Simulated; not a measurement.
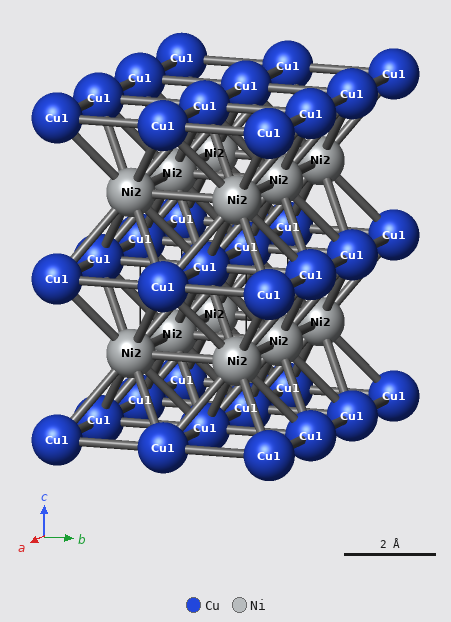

The structure as given in the input (ball-and-stick view of the cell of the calculation, repeated 3 × 2 × 2, seen slightly off an axis; atoms are numbered from 1 in the order of the input).

CuNi: single-point calculation (part 1 of 2)

The run: single-point calculation of CuNi (P4/mmm, 2 atoms in the cell). Method and program: DFT, PBE, dispersion d3bjatm, plane waves, PAW, spin-polarised.

The structure was made by a generator, so it may or may not be a known phase. Figures and captions count atoms from 1; the log counts them from 0 in places.

**Input**
```yaml
crystal:
  lattice:
    - [2.506492895, 0.0, 0.0]
    - [0.0, 2.506492895, 0.0]
    - [0.0, 0.0, 3.6092721246]
  atoms:
    - { symbol: Cu, position: [0.0, 0.0, 0.0] }
    - { symbol: Ni, position: [0.5, 0.5, 0.5], spin: 0.34 }
kpoints:
  mp_grid: { grid: [22, 22, 16] }
hamiltonian:
  xc: pbe
  dispersion: d3bjatm
scf:
  occupations: { method: cold, width: 0.001 }
output:
  forces: true
  eigenvalues: true
  stress: true
magnetization:
  spin_polarized: true
accuracy: medium
```

Command:
```bash
dft run input.yaml --threads 1 --pin off --max-ram 2560MiB --backend cpu --events-out ev --progress --plain --runs-dir out
```

**The program's output**
```
Engine: dft, x86_64-unknown-linux-gnu
Pseudopotentials: kind: paw
Pseudopotential: Cu, paw, valence charge 19, recommended cutoff 420 eV (normal), Cu.paw
Pseudopotential: Ni, paw, valence charge 18, recommended cutoff 420 eV (normal), Ni.paw
Functional definition: PBE
  parameter kappa = 0.804
  parameter beta = 0.06672455060314922
  exchange = pbe_x(kappa = kappa, mu = beta*pi^2/3)
  correlation = pbe_c(beta = beta)
Crystal: 2 atoms, lattice volume = 22.675 Å³
Basis set: ecut = 420 eV, 453 PW (Γ), exchange–correlation on 36×36×50 points (8 copies of the dense FFT grid, shifted against one another)
Bands: 23, of which v1, the nominal top of the filled ones, is band 19 counted from 1 (18 counted from 0)
Symmetry: 16 space group operations
Space group: P4/mmm (ITA 123), of the structure as read, at distance tolerance 2.8e-5 Å
Magnetic group: BNS 123.339 (UNI 999), of the structure as read, at distance tolerance 2.8e-5 Å
k-points: 702 of 7744
Non-local potential: Cu, projectors of the file, l = 0: 3, l = 1: 2, l = 2: 3, l = 3: 1
Non-local potential: Ni, projectors of the file, l = 0: 3, l = 1: 2, l = 2: 3, l = 3: 1
PAW form: soft (Blöchl's): semilocal exchange-correlation on the pseudo side does not see the compensation charge
PAW one-centre angular grid: Cu, 590 points (default); XC on 64 Gauss nodes
PAW one-centre angular grid: Ni, 590 points (default); XC on 64 Gauss nodes
Initial density: superposition of atomic densities (chi_scale 0.1, normalization cell)
Starting moments: Σ|m| = 0.34 μB on 1 of 2 sites
Initial wavefunctions: pseudopotential atomic-orbital guess
Functional: x = pbe(κ = 0.804, μ = 0.2195149727645171), c = pbe(β = 0.06672455060314922)
SCF iter   1: F=—  HF=-12465.606466 eV  |F-HF|=—  |Δ(HF+E_count)|=         —  Δρ=1.92e-1 (↑1.71e-1 ↓1.92e-1)  dr2=2.30e1  dr2_m=7.76e-2  M=0.196 μB ∫|m|=0.207 μB  β_m=0.30  ethr=3.10e-3  ⟨swp⟩=4.9  Hψ=121733  notcnv=0
Mixer restart at iter 1: flushing history
preconditioner: auto → none  [metal: Δε(μ)=0.001 eV  Ē_g=9.203 eV  σ=0.001 eV  W_gap=0.45  n_scr=6 (ndim 8)  ℏωp=35.7 eV  f_vac=0.000  D(μ)=2.75/eV (n_scr^D=36)  sad-step TF]
SCF iter   2: F=—  HF=-12465.967375 eV  |F-HF|=—  |Δ(HF+E_count)|=   3.61e-1  Δρ=4.71e-2 (↑3.83e-2 ↓4.71e-2)  dr2=4.72e-1  dr2_m=4.37e-2  M=0.395 μB ∫|m|=0.429 μB  β_m=0.28  ethr=3.10e-3  ⟨swp⟩=3.0  Hψ=81913  notcnv=0  defer=788
SCF iter   3: F=—  HF=-12465.352025 eV  |F-HF|=—  |Δ(HF+E_count)|=   6.15e-1  Δρ=1.63e-2 (↑1.54e-2 ↓1.63e-2)  dr2=2.92e-1  dr2_m=2.49e-3  M=0.311 μB ∫|m|=0.343 μB  β_m=0.42  ethr=1.27e-3  ⟨swp⟩=2.7  Hψ=76851  notcnv=0  defer=679
SCF iter   4: F=—  HF=-12465.695353 eV  |F-HF|=—  |Δ(HF+E_count)|=         —  Δρ=1.97e-2 (↑1.87e-2 ↓1.97e-2)  dr2=1.86e-1  dr2_m=6.44e-4  M=0.298 μB ∫|m|=0.336 μB  β_m=0.42  ethr=7.88e-4  ⟨swp⟩=3.1  Hψ=63113  notcnv=0  defer=697
Mixer restart at iter 4: flushing history
SCF iter   5: F=—  HF=-12465.684049 eV  |F-HF|=—  |Δ(HF+E_count)|=   1.13e-2  Δρ=4.59e-2 (↑2.01e-2 ↓4.59e-2)  dr2=6.93e-1  dr2_m=3.94e-2  M=0.158 μB ∫|m|=0.193 μB  β_m=0.26  ethr=5.03e-4  ⟨swp⟩=3.0  Hψ=70675  notcnv=0  defer=677  recentre
SCF iter   6: F=—  HF=-12465.648054 eV  |F-HF|=—  |Δ(HF+E_count)|=   3.60e-2  Δρ=8.01e-3 (↑8.01e-3 ↓6.27e-3)  dr2=3.31e-3  dr2_m=7.65e-3  M=0.223 μB ∫|m|=0.259 μB  β_m=0.50  ethr=5.03e-4  ⟨swp⟩=2.9  Hψ=59984  notcnv=0  defer=709
SCF iter   7: F=—  HF=-12465.680748 eV  |F-HF|=—  |Δ(HF+E_count)|=   3.27e-2  Δρ=1.48e-2 (↑3.24e-3 ↓1.48e-2)  dr2=3.30e-2  dr2_m=1.46e-2  M=0.170 μB ∫|m|=0.203 μB  β_m=0.19  ethr=8.95e-6  ⟨swp⟩=3.0  Hψ=74332  notcnv=0  defer=697
SCF iter   8: F=—  HF=-12465.702560 eV  |F-HF|=—  |Δ(HF+E_count)|=   2.18e-2  Δρ=5.58e-3 (↑4.70e-3 ↓5.58e-3)  dr2=1.20e-3  dr2_m=4.82e-3  M=0.162 μB ∫|m|=0.191 μB  β_m=0.42  ethr=8.95e-6  ⟨swp⟩=3.1  Hψ=68167  notcnv=0  defer=697
SCF iter   9: F=—  HF=-12465.713085 eV  |F-HF|=—  |Δ(HF+E_count)|=   1.05e-2  Δρ=2.71e-3 (↑2.52e-3 ↓2.71e-3)  dr2=6.12e-5  dr2_m=1.38e-3  M=0.111 μB ∫|m|=0.134 μB  β_m=0.71  ethr=3.25e-6  ⟨swp⟩=3.0  Hψ=77540  notcnv=0  defer=681
SCF iter  10: F=-12465.711841 eV  HF=-12465.711196 eV  |F-HF|=6.45e-4  |Δ(HF+E_count)|=         —  Δρ=4.93e-3 (↑4.93e-3 ↓1.82e-3)  dr2=3.20e-3  dr2_m=1.64e-3  M=0.058 μB ∫|m|=0.073 μB  β_m=0.71  ethr=1.66e-7  ⟨swp⟩=3.6  Hψ=78256  notcnv=0  defer=676
Mixer restart at iter 10: flushing history
SCF iter  11: F=—  HF=-12465.716379 eV  |F-HF|=—  |Δ(HF+E_count)|=   5.18e-3  Δρ=6.17e-3 (↑3.18e-3 ↓6.17e-3)  dr2=1.20e-2  dr2_m=5.34e-4  M=0.053 μB ∫|m|=0.064 μB  β_m=0.41  ethr=1.66e-7  ⟨swp⟩=4.1  Hψ=93066  notcnv=0  defer=675  recentre
SCF iter  12: F=—  HF=-12465.713035 eV  |F-HF|=—  |Δ(HF+E_count)|=   3.34e-3  Δρ=4.31e-3 (↑4.31e-3 ↓2.12e-3)  dr2=6.18e-3  dr2_m=3.66e-4  M=0.058 μB ∫|m|=0.071 μB  β_m=0.42  ethr=1.66e-7  ⟨swp⟩=4.1  Hψ=95943  notcnv=0  defer=692
SCF iter  13: F=—  HF=-12465.713535 eV  |F-HF|=—  |Δ(HF+E_count)|=   4.99e-4  Δρ=1.34e-3 (↑1.34e-3 ↓1.29e-3)  dr2=8.95e-4  dr2_m=2.18e-5  M=0.056 μB ∫|m|=0.067 μB  β_m=0.32  ethr=1.66e-7  ⟨swp⟩=3.7  Hψ=80192  notcnv=0  defer=693
SCF iter  14: F=—  HF=-12465.713396 eV  |F-HF|=—  |Δ(HF+E_count)|=   1.39e-4  Δρ=2.34e-4 (↑1.04e-4 ↓2.34e-4)  dr2=7.63e-6  dr2_m=4.80e-6  M=0.057 μB ∫|m|=0.067 μB  β_m=0.66  ethr=1.66e-7  ⟨swp⟩=3.0  Hψ=69663  notcnv=0  defer=693
SCF iter  15: F=—  HF=-12465.713413 eV  |F-HF|=—  |Δ(HF+E_count)|=         —  Δρ=3.25e-4 (↑3.25e-4 ↓3.12e-4)  dr2=7.24e-5  dr2_m=6.26e-8  M=0.057 μB ∫|m|=0.067 μB  β_m=0.66  ethr=2.06e-8  ⟨swp⟩=2.6  Hψ=49862  notcnv=0  defer=693
Mixer restart at iter 15: flushing history
iteration 15: the input's own smearing fills from here on; a Gaussian of 0.001 eV has filled iterations ahead of it
SCF iter  16: F=—  HF=-12465.713622 eV  |F-HF|=—  |Δ(HF+E_count)|=   2.09e-4  S|Δr|=    0.00e0  Δρ=2.12e-3 (↑1.59e-3 ↓2.12e-3)  dr2=2.39e-3  dr2_m=2.58e-5  M=0.053 μB ∫|m|=0.064 μB  β_m=0.38  ethr=2.06e-8  ⟨swp⟩=3.2  Hψ=72820  notcnv=0  defer=693  recentre
SCF iter  17: F=—  HF=-12465.713406 eV  |F-HF|=—  |Δ(HF+E_count)|=   2.15e-4  S|Δr|=    0.00e0  Δρ=1.30e-4 (↑1.22e-4 ↓1.30e-4)  dr2=1.18e-5  dr2_m=3.78e-8  M=0.057 μB ∫|m|=0.067 μB  β_m=0.30  ethr=2.06e-8  ⟨swp⟩=3.1  Hψ=72433  notcnv=0  defer=693
SCF iter  18: F=—  HF=-12465.713405 eV  |F-HF|=—  |Δ(HF+E_count)|=   1.37e-6  S|Δr|=    0.00e0  Δρ=3.08e-5 (↑2.39e-5 ↓3.08e-5)  dr2=4.94e-7  dr2_m=2.86e-8  M=0.057 μB ∫|m|=0.067 μB  β_m=0.34  ethr=2.06e-8  ⟨swp⟩=2.0  Hψ=49080  notcnv=0  defer=693
SCF iter  19: F=—  HF=-12465.713405 eV  |F-HF|=—  |Δ(HF+E_count)|=   4.33e-8  S|Δr|=    0.00e0  Δρ=9.62e-6 (↑7.57e-6 ↓9.62e-6)  dr2=2.22e-8  dr2_m=9.29e-9  M=0.057 μB ∫|m|=0.067 μB  β_m=0.41  ethr=2.70e-10  ⟨swp⟩=5.2  Hψ=115114  notcnv=0
SCF iter  20: F=—  HF=-12465.713405 eV  |F-HF|=—  |Δ(HF+E_count)|=   9.26e-9  S|Δr|=    0.00e0  Δρ=3.55e-6 (↑2.47e-6 ↓3.55e-6)  dr2=5.70e-10  dr2_m=1.72e-9  M=0.057 μB ∫|m|=0.067 μB  β_m=0.70  ethr=6.00e-11  ⟨swp⟩=3.0  Hψ=89037  notcnv=0
SCF iter  21: F=—  HF=-12465.713405 eV  |F-HF|=—  |Δ(HF+E_count)|=   2.78e-9  S|Δr|=    0.00e0  Δρ=2.47e-6 (↑1.38e-6 ↓2.47e-6)  dr2=3.63e-10  dr2_m=7.50e-10  M=0.057 μB ∫|m|=0.067 μB  β_m=0.69  ethr=1.54e-12  ⟨swp⟩=2.9  Hψ=72657  notcnv=0
SCF iter  22: F=—  HF=-12465.713405 eV  |F-HF|=—  |Δ(HF+E_count)|=  7.28e-11  S|Δr|=    0.00e0  Δρ=2.08e-6 (↑1.15e-6 ↓2.08e-6)  dr2=4.98e-10  dr2_m=4.44e-10  M=0.057 μB ∫|m|=0.067 μB  β_m=0.85  ethr=1.00e-12  ⟨swp⟩=2.1  Hψ=64109  notcnv=0
SCF iter  23: F=—  HF=-12465.713405 eV  |F-HF|=—  |Δ(HF+E_count)|=  1.82e-11  S|Δr|=    0.00e0  Δρ=1.33e-6 (↑6.42e-7 ↓1.33e-6)  dr2=2.34e-10  dr2_m=1.61e-10  M=0.057 μB ∫|m|=0.067 μB  β_m=0.92  ethr=1.00e-12  ⟨swp⟩=1.9  Hψ=43736  notcnv=0
SCF iter  24: F=-12465.713405 eV  HF=-12465.713405 eV  |F-HF|=2.00e-11  |Δ(HF+E_count)|=  3.64e-12  S|Δr|=    0.00e0  Δρ=1.81e-7 (↑1.81e-7 ↓1.35e-7)  dr2=1.46e-11  dr2_m=5.79e-13  M=0.057 μB ∫|m|=0.067 μB  ethr=1.00e-12  ⟨swp⟩=2.0  Hψ=61770  notcnv=0
SCF 1 converged in 24 iterations: F = -12465.713405 eV  dr2 = 1.46e-11
  greatest PAW one-centre occupation: 1.001 electrons in one spin orbital (limit 2), on the Ni atom at site 1 (counted from 0), in its partial waves of l = 1
Initial density: read from a saved state, or passed on in memory by an earlier SCF of this step, an earlier step, the calling program or the single point that the run made first
Starting moments: Σ|m| = 0.34 μB on 1 of 2 sites; this step starts from the density that it was given
Initial wavefunctions: those read from a saved state, or passed on in memory by an earlier step or the calling program
iter 1 solved again at ethr=1.25e-5 eV; its pass at ethr=3.10e-3 eV (dr2=4.64e-3 eV) is discarded
```

Run time: the run behind this (2 atoms in its input) needed 4.8 min of wall time on one thread of Intel Xeon at 2.7 GHz, with a peak memory of 1.1 GiB. The host was shared with other jobs. The program was a development build.
